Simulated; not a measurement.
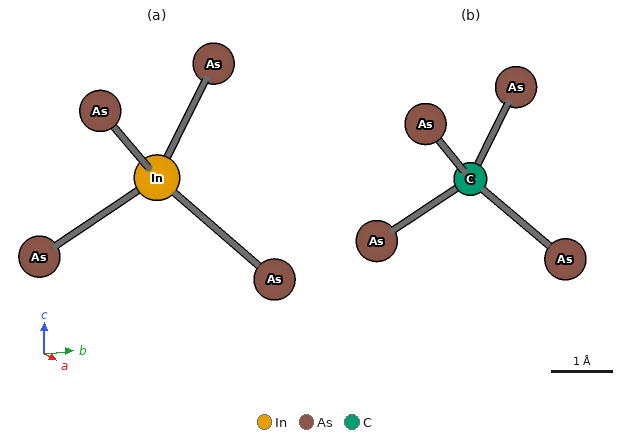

Left: perfect InAs. Right: the same region with one point defect, after relaxing the atoms in a supercell of 64 sites. A ball-and-stick model of the atoms within 3.8 Å of one point, seen slightly off an axis.

Method: DFT, PBEsol, PAW, plane waves. (plane-wave cutoff 420 eV; k-point mesh 1 × 1 × 1; mesh shifted by (0.25, 0.25, 0.25); no spin polarisation) Fermi-Dirac smearing of 0.01 eV. A uniform background neutralises the charged cell. The axes drawn are those of the host's conventional cell.

Which defect is it?

An indium atom is replaced by carbon.

The charge state of the cell is +1.

How does the lattice respond?

In the host the In atom has 4 As at 2.64 Å; the C atom ends with 4 As at 2.10 to 2.12 Å. Of the host's atoms, an arsenic atom moves furthest from its site, by 0.55 Å.

Limits of the set-up: the cell is charged, on a uniform background, and energies carry no finite-size correction.

Cost: the PBEsol relaxation behind this (64 atoms in its input) needed 12 s of wall time on one NVIDIA GB300 GPU, with 8 threads of Arm Neoverse V2. The machine was shared, and the program was a development build.
